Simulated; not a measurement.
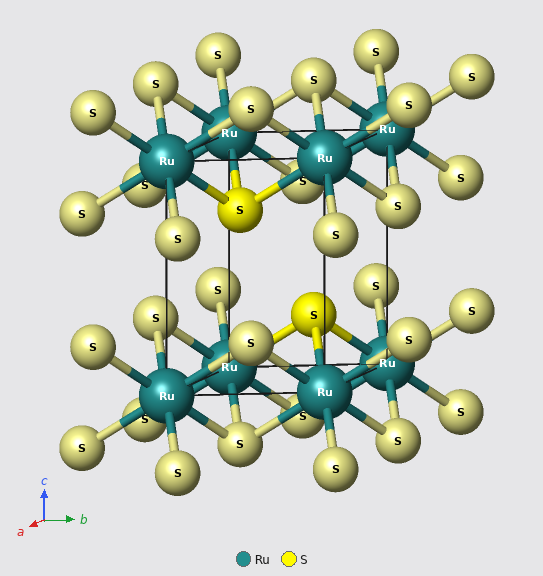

Drawn in the ball-and-stick manner and seen slightly off an axis. The conventional unit cell is outlined; an atom on or near a face, edge or corner is repeated at each equivalent position. Bonds that leave the box are completed with the atoms at their other ends, in fainter colours.

RuS2, cadmium iodide (CdI₂, 1T) type, space group P-3m1 (No. 164), a = 3.436 Å, b = 3.436 Å, c = 5.159 Å, α = 90.00°, β = 90.00°, γ = 120.00°. Its origin is a structure type filled with these elements by a generator (whether the compound takes this form wasn't checked). Earlier steps of the study, as a rule a relaxation of our own, may have changed the cell and positions, so they can lie some per cent off the listed ones. It was run through an electronic-structure code as a DFT input.

This one geometry was computed with an electronic-structure code (DFT, plane waves, PAW) at four levels of theory: PBEsol, PBE with spin-orbit coupling, LDA and r2SCAN.

Question: Which level gives the highest pressure at this volume, and what does that say about its equilibrium volume?

Answer: Highest: PBE with spin-orbit coupling (0.1 GPa) and r2SCAN (-0.4 GPa), which points to the largest equilibrium volume. Lowest, with the smallest volume: LDA (-8.6 GPa). Levels within 0.5 GPa of each other can't be told apart.

Question: How does the band gap change with the level of theory?

Answer: All levels give a metal.

Question: Collect the results in a table.

Answer:
| level | cutoff (eV) | k-mesh of the run's cell | gap (eV) | pressure (GPa) | absolute moment (μB/atom) |
| --- | --- | --- | --- | --- | --- |
| PBEsol | 420 | 12×12×8 | metal | -5.5 | 0.23 |
| PBE with spin-orbit coupling | 420 | 12×12×8 | metal | 0.1 | 0.26 |
| LDA | 420 | 12×12×8 | metal | -8.6 | 0.14 |
| r2SCAN | 500 | 12×12×8 | metal | -0.4 | 0.44 |

Gaps are taken on the k-mesh or band path of each run.

Wall time of the runs with 3 atoms in the input: PBEsol single point, 6.6 s; LDA single point, 7.2 s; r2SCAN single point, 37 s; PBE single point with spin-orbit coupling, 2 min. They ran on 2 threads of Arm Neoverse V2. Launch command: `dft run input.yaml --threads 2 --pin off --max-ram 2662MiB --backend cpu --events-out ev --progress --plain --runs-dir out`. Each time covers all that its run computed. The hosts were shared, and the program was a development build.
